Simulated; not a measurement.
**Phonon calculation of ZrC (part 2 of 3)**

The same run, continued: ZrC (F-43m, 2 atoms in the cell); DFT PBEsol, scalar-relativistic, plane waves, PAW, no spin polarisation; cutoff 420 eV, 9×9×9 k-mesh, Gaussian smearing of 0.05 eV. The structure was built on a prototype by a generator; it need not be a known phase. It belongs to a series of runs on one base structure; here: phonons by finite displacements.

Geometry of the input (Å; fractional positions):
```
0.0000  2.5228  2.5228
2.5228  0.0000  2.5228
2.5228  2.5228  0.0000
Zr 0.0000  0.0000  0.0000
C  0.2500  0.2500  0.2500
```

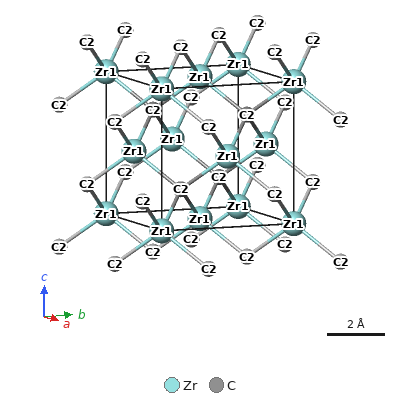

Fig. 1: The structure (ball-and-stick view of the cell 4 times as large as that of the calculation, set on its symmetry axes, seen slightly off an axis; neighbours outside the cell are drawn fainter; atoms are numbered from 1 in the order of the input).

What the program printed, continued:
```
  k-point 0: bands = ["-36.8285", "-36.7952", "-36.7952", "-36.7952", "-36.7952", "-36.7952", "-36.7952", "-36.7952", "-36.7952", "-36.7842", "-36.7842", "-36.7842", "-36.7842", "-36.7842", "-36.7842", "-36.7731", "-36.7731", "-36.7731", "-36.7731", "-36.7731", "-36.7731", "-36.7731", "-36.7731", "-36.7731", "-36.7731", "-36.7731", "-36.7731", "-15.1369", "-15.1369", "-15.1369", "-15.1369", "-15.1369", "-15.1369", "-15.1369", "-15.1369", "-15.1369", "-15.1369", "-15.1369", "-15.1369", "-15.1330",
      "-15.1330", "-15.1330", "-15.1330", "-15.1330", "-15.1330", "-15.1330", "-15.1330", "-15.1245", "-15.1245", "-15.1245", "-15.1245", "-15.1245", "-15.1245", "-15.0527", "-15.0527", "-15.0527", "-15.0527", "-15.0527", "-15.0527", "-15.0527", "-15.0527", "-15.0527", "-15.0527", "-15.0527", "-15.0527", "-14.8976", "-14.8976", "-14.8976", "-14.8976", "-14.8976", "-14.8976", "-14.8976", "-14.8976", "-14.8976", "-14.8976", "-14.8976", "-14.8976", "-14.8836", "-14.8836", "-14.8836",
      "-14.8836", "-14.8836", "-14.8836", "-14.8836", "-14.8836", "-14.8836", "-14.8836", "-14.8836", "-14.8836", "-14.8189", "-14.8189", "-14.8189", "-14.8189", "-14.8189", "-14.8189", "-14.8189", "-14.8189", "-14.8189", "-14.8189", "-14.8189", "-14.8189", "-14.8189", "-14.8189", "-14.8189", "-14.8189", "-14.7683", "-14.7683", "-14.7683", "1.0444", "2.0828", "2.0828", "2.0828", "2.0828", "2.0828", "2.0828", "2.0828", "2.0828", "2.4457", "2.4457", "2.4457",
      "2.4457", "2.4457", "2.4457", "2.7348", "2.7348", "2.7348", "2.7348", "2.7348", "2.7348", "2.7348", "2.7348", "2.7348", "2.7348", "2.7348", "2.7348", "7.2737", "7.2737", "7.2737", "7.2737", "7.2737", "7.2737", "8.1844", "8.1844", "8.1844", "8.1844", "8.1844", "8.1844", "8.1844", "8.1844", "8.2244", "8.2244", "8.2244", "8.2244", "8.2244", "8.2244", "8.2244", "8.2244", "8.2244", "8.2244", "8.2244",
      "8.2244", "8.5822", "8.5822", "8.5822", "9.1098", "9.1098", "9.1098", "9.1098", "9.1098", "9.1098", "9.1098", "9.1098", "9.1098", "9.1098", "9.1098", "9.1098", "9.1098", "9.1098", "9.1098", "9.1098", "9.6728", "9.6728", "9.6728", "9.6728", "9.6728", "9.6728", "9.6728", "9.6728", "9.6728", "9.6728", "9.6728", "9.6728", "10.0917", "10.0917", "10.0917", "10.0917", "10.0917", "10.0917", "10.0917", "10.0917",
      "10.0917", "10.0917", "10.0917", "10.0917", "10.1162", "10.1162", "10.1162", "10.1162", "10.1162", "10.1162", "10.1162", "10.1162", "10.1162", "10.1162", "10.1162", "10.1162", "11.6327", "11.6327", "11.6327", "11.6327", "11.6327", "11.6327", "12.0688", "12.0688", "12.0688", "12.0688", "12.0688", "12.0688", "12.0688", "12.0688", "12.0688", "12.0688", "12.0688", "12.0688", "14.0125", "14.0125", "14.0125", "14.0125", "14.0125", "14.0125",
      "14.0125", "14.0125", "14.0125", "14.0125", "14.0125", "14.0125", "14.0284", "14.0284", "14.0284", "14.0284", "14.0284", "14.0284", "14.0284", "14.0284", "14.0284", "14.0284", "14.0284", "14.0284"]
  k-point 1: bands = ["-36.8233", "-36.8102", "-36.7968", "-36.7968", "-36.7968", "-36.7925", "-36.7925", "-36.7925", "-36.7885", "-36.7885", "-36.7885", "-36.7854", "-36.7798", "-36.7798", "-36.7798", "-36.7760", "-36.7760", "-36.7760", "-36.7731", "-36.7731", "-36.7731", "-36.7731", "-36.7731", "-36.7731", "-36.7716", "-36.7716", "-36.7716", "-15.2349", "-15.1782", "-15.1782", "-15.1782", "-15.1780", "-15.1780", "-15.1780", "-15.1655", "-15.1655", "-15.1655", "-15.1582", "-15.1582", "-15.1582",
      "-15.1533", "-15.1533", "-15.1533", "-15.1533", "-15.1533", "-15.1533", "-15.0839", "-15.0839", "-15.0839", "-15.0708", "-15.0708", "-15.0708", "-15.0233", "-15.0233", "-15.0233", "-15.0233", "-15.0233", "-15.0233", "-15.0043", "-15.0043", "-15.0043", "-14.9744", "-14.9744", "-14.9744", "-14.9727", "-14.9376", "-14.9376", "-14.9376", "-14.9141", "-14.9141", "-14.9141", "-14.9086", "-14.9086", "-14.9086", "-14.8965", "-14.8965", "-14.8965", "-14.8965", "-14.8965", "-14.8965",
      "-14.8727", "-14.8727", "-14.8727", "-14.8724", "-14.8724", "-14.8724", "-14.8666", "-14.8666", "-14.8666", "-14.8505", "-14.8505", "-14.8505", "-14.8354", "-14.8354", "-14.8354", "-14.8335", "-14.8335", "-14.8315", "-14.8315", "-14.8315", "-14.8271", "-14.8249", "-14.8249", "-14.8249", "-14.7963", "-14.7963", "-14.7763", "-14.7763", "1.2191", "1.6457", "2.0600", "2.0600", "2.0600", "2.2096", "2.2096", "2.2096", "2.2815", "2.2815", "2.2815", "2.3241",
      "2.5480", "2.5480", "2.5480", "2.6598", "2.6598", "2.6598", "2.7355", "2.7355", "2.7355", "2.7355", "2.7355", "2.7355", "2.7700", "2.7700", "2.7700", "7.3566", "7.3566", "7.3566", "7.5452", "7.5452", "7.5452", "7.7411", "7.7411", "7.7411", "7.9740", "7.9740", "7.9740", "8.1134", "8.3248", "8.3248", "8.3248", "8.3395", "8.3395", "8.3395", "8.3395", "8.3395", "8.3395", "8.3831", "8.5141", "8.6365",
      "8.6365", "8.6365", "8.6842", "8.6842", "8.8833", "8.8833", "8.8833", "8.9156", "8.9156", "9.0730", "9.0730", "9.0730", "9.1302", "9.1302", "9.1302", "9.1853", "9.1853", "9.2530", "9.2530", "9.2530", "9.2557", "9.2557", "9.2557", "9.2557", "9.2557", "9.2557", "9.2638", "9.2638", "9.2638", "9.5509", "9.5509", "9.5509", "9.6448", "9.6448", "9.6448", "9.6479", "9.6479", "9.6479", "10.2449", "10.2449",
      "10.2449", "10.2606", "10.2606", "10.2606", "10.3960", "10.3960", "10.3960", "10.4119", "10.4119", "10.4119", "10.4119", "10.4119", "10.4119", "10.4176", "10.4176", "10.4176", "11.7554", "11.7554", "11.7554", "11.8198", "11.8198", "11.8198", "12.0423", "12.0423", "12.0423", "12.0423", "12.0423", "12.0423", "12.2288", "12.2288", "12.2288", "13.1661", "13.1661", "13.1661", "13.4540", "13.4540", "13.4540", "13.6531", "13.6531", "13.6531",
      "13.6999", "13.6999", "13.6999", "13.7651", "13.7651", "13.9021", "13.9021", "14.1860", "14.1860", "14.1860", "14.1860", "14.1860", "14.1860", "14.4553", "14.4553", "14.4553", "14.6216", "14.6216"]
  k-point 2: bands = ["-36.8216", "-36.8041", "-36.8018", "-36.8018", "-36.8018", "-36.8018", "-36.7852", "-36.7852", "-36.7852", "-36.7852", "-36.7825", "-36.7825", "-36.7825", "-36.7825", "-36.7781", "-36.7781", "-36.7781", "-36.7781", "-36.7765", "-36.7765", "-36.7765", "-36.7765", "-36.7712", "-36.7698", "-36.7698", "-36.7698", "-36.7698", "-15.2207", "-15.1988", "-15.1988", "-15.1988", "-15.1988", "-15.1897", "-15.1897", "-15.1897", "-15.1897", "-15.1660", "-15.1660", "-15.1660", "-15.1660",
      "-15.1383", "-15.1383", "-15.1383", "-15.1383", "-15.1328", "-15.1328", "-15.1328", "-15.1328", "-15.0342", "-15.0342", "-15.0342", "-15.0342", "-15.0206", "-15.0206", "-15.0206", "-15.0206", "-14.9979", "-14.9979", "-14.9979", "-14.9979", "-14.9702", "-14.9627", "-14.9627", "-14.9627", "-14.9627", "-14.9350", "-14.9350", "-14.9282", "-14.9282", "-14.9282", "-14.9282", "-14.9270", "-14.9270", "-14.9270", "-14.9270", "-14.8851", "-14.8851", "-14.8851", "-14.8851", "-14.8734",
      "-14.8734", "-14.8734", "-14.8734", "-14.8703", "-14.8703", "-14.8703", "-14.8703", "-14.8595", "-14.8595", "-14.8595", "-14.8595", "-14.8484", "-14.8484", "-14.8484", "-14.8484", "-14.8479", "-14.8479", "-14.8479", "-14.8479", "-14.8399", "-14.8399", "-14.8270", "-14.8000", "-14.8000", "-14.8000", "-14.8000", "-14.7887", "-14.7887", "1.2779", "1.8530", "1.9134", "1.9134", "1.9134", "1.9134", "2.3614", "2.3614", "2.3614", "2.3614", "2.4935", "2.4935",
      "2.4935", "2.4935", "2.6083", "2.6083", "2.6083", "2.6083", "2.6257", "2.6257", "2.6257", "2.6257", "2.7664", "2.8197", "2.8197", "2.8197", "2.8197", "7.1629", "7.5767", "7.5767", "7.5767", "7.5767", "7.6388", "7.8662", "7.8662", "7.8662", "7.8662", "8.0477", "8.0477", "8.0477", "8.0477", "8.2349", "8.3062", "8.3062", "8.3062", "8.3062", "8.3432", "8.3432", "8.3432", "8.3432", "8.3880", "8.3880",
      "8.3880", "8.3880", "8.7705", "8.7705", "8.9406", "8.9406", "8.9406", "8.9406", "9.0461", "9.0461", "9.0461", "9.0461", "9.0628", "9.0628", "9.0628", "9.0628", "9.1527", "9.1527", "9.1527", "9.1527", "9.3142", "9.3142", "9.3584", "9.3584", "9.3584", "9.3584", "9.3907", "9.3907", "9.3907", "9.3907", "9.6108", "9.6108", "9.6108", "9.6108", "9.8081", "9.8081", "9.8081", "9.8081", "10.0059", "10.0059",
      "10.0059", "10.0059", "10.0570", "10.0570", "10.0570", "10.0570", "10.1093", "10.1093", "10.1093", "10.1093", "10.8517", "10.8517", "10.9001", "10.9001", "10.9001", "10.9001", "11.3760", "11.3760", "11.3760", "11.3760", "11.5116", "12.1901", "12.1901", "12.1901", "12.1901", "12.4056", "12.7592", "12.7592", "12.7592", "12.7592", "12.7761", "12.7761", "12.7761", "12.7761", "13.3203", "13.3203", "13.3203", "13.3203", "13.4940", "13.7492",
      "13.7492", "13.7492", "13.7492", "13.9567", "13.9567", "13.9567", "13.9567", "14.1835", "14.2245", "14.2245", "14.2245", "14.2245", "14.3049", "14.3049", "14.3049", "14.3049", "14.4906", "14.4906"]
  k-point 3: bands = ["-36.8155", "-36.8111", "-36.8111", "-36.8001", "-36.8001", "-36.7898", "-36.7874", "-36.7874", "-36.7874", "-36.7874", "-36.7820", "-36.7820", "-36.7815", "-36.7815", "-36.7792", "-36.7792", "-36.7792", "-36.7792", "-36.7748", "-36.7748", "-36.7748", "-36.7748", "-36.7710", "-36.7710", "-36.7704", "-36.7704", "-36.7695", "-15.2301", "-15.2301", "-15.2184", "-15.1959", "-15.1959", "-15.1918", "-15.1918", "-15.1918", "-15.1918", "-15.1640", "-15.1640", "-15.1640", "-15.1640",
      "-15.1591", "-15.1591", "-15.1418", "-15.1418", "-15.1238", "-15.1238", "-15.1238", "-15.1238", "-15.0975", "-15.0343", "-15.0343", "-15.0218", "-15.0218", "-14.9819", "-14.9819", "-14.9819", "-14.9819", "-14.9662", "-14.9662", "-14.9639", "-14.9351", "-14.9351", "-14.9350", "-14.9350", "-14.9350", "-14.9350", "-14.9348", "-14.9348", "-14.9328", "-14.9323", "-14.9323", "-14.9291", "-14.9190", "-14.9190", "-14.9121", "-14.9121", "-14.9121", "-14.9121", "-14.9027", "-14.9027",
      "-14.9027", "-14.9027", "-14.8997", "-14.8798", "-14.8798", "-14.8760", "-14.8760", "-14.8655", "-14.8655", "-14.8633", "-14.8633", "-14.8633", "-14.8633", "-14.8437", "-14.8437", "-14.8431", "-14.8431", "-14.8431", "-14.8431", "-14.8215", "-14.8193", "-14.8193", "-14.8121", "-14.8121", "-14.8105", "-14.8053", "-14.8053", "-14.7808", "1.4794", "1.6230", "1.6230", "1.9758", "1.9758", "2.2790", "2.3425", "2.3425", "2.3425", "2.3425", "2.4362", "2.4362",
      "2.5056", "2.5056", "2.5499", "2.5499", "2.5499", "2.5499", "2.6922", "2.6922", "2.6922", "2.6922", "2.7837", "2.7837", "2.8110", "2.8124", "2.8124", "7.3116", "7.4802", "7.4802", "7.8197", "7.8197", "7.8371", "7.8371", "7.9368", "7.9368", "7.9368", "7.9368", "7.9670", "7.9670", "8.0311", "8.0311", "8.0311", "8.0311", "8.1510", "8.1918", "8.1918", "8.2363", "8.4911", "8.4911", "8.4911", "8.4911",
      "8.6250", "8.6250", "8.8124", "8.8796", "8.9658", "8.9756", "8.9756", "8.9986", "8.9986", "8.9986", "8.9986", "9.0153", "9.0153", "9.0735", "9.0735", "9.1338", "9.1338", "9.1338", "9.1338", "9.1717", "9.1717", "9.2901", "9.2901", "9.3518", "9.3518", "9.3657", "9.4501", "9.4501", "9.4915", "9.4915", "9.4915", "9.4915", "9.5307", "9.5307", "9.5895", "9.5895", "9.5895", "9.5895", "9.7594", "9.7594",
      "9.7594", "9.7594", "9.8229", "9.8229", "10.2798", "10.2798", "10.4168", "10.4168", "10.4168", "10.4168", "10.8389", "10.8720", "10.8720", "10.8950", "10.9020", "10.9020", "11.4657", "11.5158", "11.5158", "11.6536", "11.6536", "12.2081", "12.2081", "12.2081", "12.2081", "12.6587", "12.6587", "12.7793", "12.7793", "12.9742", "12.9742", "12.9742", "12.9742", "13.0971", "13.0971", "13.1891", "13.1891", "13.1891", "13.1891", "13.2182",
      "13.4833", "14.0337", "14.0842", "14.0842", "14.0948", "14.0948", "14.2547", "14.2547", "14.3451", "14.3451", "14.3451", "14.3451", "14.3988", "14.3988", "14.3988", "14.3988", "14.4839", "14.4839"]
--- Phonons: 2 displaced members + reference (amplitude 0.0025 Å, Σ member SCF iterations 17) ---
  symmetry images taken by strict's conditions (phonons.symmetry_images: auto; settled by no image being taken that strict refuses)
  ASR residual: 2.800e-4 → 0.000e0 eV/Å²; symmetrization residual: 8.967e-5 eV/Å²
  largest component of a force at the reference: 5.8e-17 eV/Å
  ASR residual per site (eV/Å²): 1.08e-4 2.80e-4
  Γ frequencies (cm⁻¹): 0.00 0.00 0.00 525.32 525.32 525.32
  Unit cell's response to a homogeneous field: 3 representative field directions (Σ response iterations 12)
  ε∞ (high-frequency dielectric tensor):
       34.817983    -0.000000    -0.000000
       -0.000000    34.817983    -0.000000
       -0.000000    -0.000000    34.817983
  ε⁰ (static dielectric tensor): not given — the deck does not say what the cell's rigid motions are, and on a molecule in a box or a wire the rigid rotations would enter the sum over the modes at Γ. For a crystal or a slab, whose only rigid motions are the translations, set phonons.rigid_motions: translations.
  Born effective charges Z* (e; rows j = field, columns β = displacement):
    site 0:
         4.46526    0.00000    0.00000
         0.00000    4.46526    0.00000
         0.00000    0.00000    4.46526
    site 1:
        -4.46526   -0.00000   -0.00000
        -0.00000   -4.46526   -0.00000
        -0.00000   -0.00000   -4.46526
  Z* charge neutrality: 4.019e-3 e pre-enforcement
  solved inside a basis spanned on the 9×9×9 k-mesh, on 12×12×12 k-points transformed towards the longest dipole: ε∞ is read to err by 1.6e-1, Z* by 3.1e-2 e; Z* is corrected for what the basis lacks
  optical modes at Γ without the LO–TO term, one row a degenerate level:
      ω (cm⁻¹)  modes    IR ((D/Å)²/amu)
        525.32      3           130.0217
  optical modes at Γ + LO–TO along q̂ = [1.0000, 0.0000, 0.0000]:
      ω (cm⁻¹)  modes    IR ((D/Å)²/amu)
        525.32      2            86.6811
        598.87      1            43.3406
  optical modes at Γ + LO–TO along q̂ = [0.0000, 1.0000, 0.0000]:
      ω (cm⁻¹)  modes    IR ((D/Å)²/amu)
        525.32      2            86.6811
        598.87      1            43.3406
  optical modes at Γ + LO–TO along q̂ = [0.0000, 0.0000, 1.0000]:
      ω (cm⁻¹)  modes    IR ((D/Å)²/amu)
        525.32      2            86.6811
        598.87      1            43.3406
  density of states and harmonic sums: on the 21×21×21 q-mesh, interpolated from the force constants of a 3×3×3 supercell (with the dipole–dipole term)
  largest difference from the sums on the solved wave vectors: F 2.51e-2 eV, S 3.47e-5 and C_V 9.50e-6 eV/K
  zero-point energy: 0.131588 eV/cell   skipped modes (ω ≤ 0): 3   left out of the sums: 5.40e-5 of the cell's modes: C_V's classical limit lies that fraction below 3 k_B per atom; for a crystal, a wire or a layer, F and S can be off by more, and a phonons.interpolated_qmesh denser along its periods is the remedy for the sampling
```

Timing: the PBEsol phonon run behind this took 2.9 min (wall time) on 4 threads of Arm Neoverse V1, with a peak memory of 4.7 GiB. The command was `dft run input.yaml --threads 4 --pin off --max-ram 8192MiB --backend cpu --events-out ev --progress --plain --runs-dir out`. The host was shared, so the time is rough. The program was a development build.
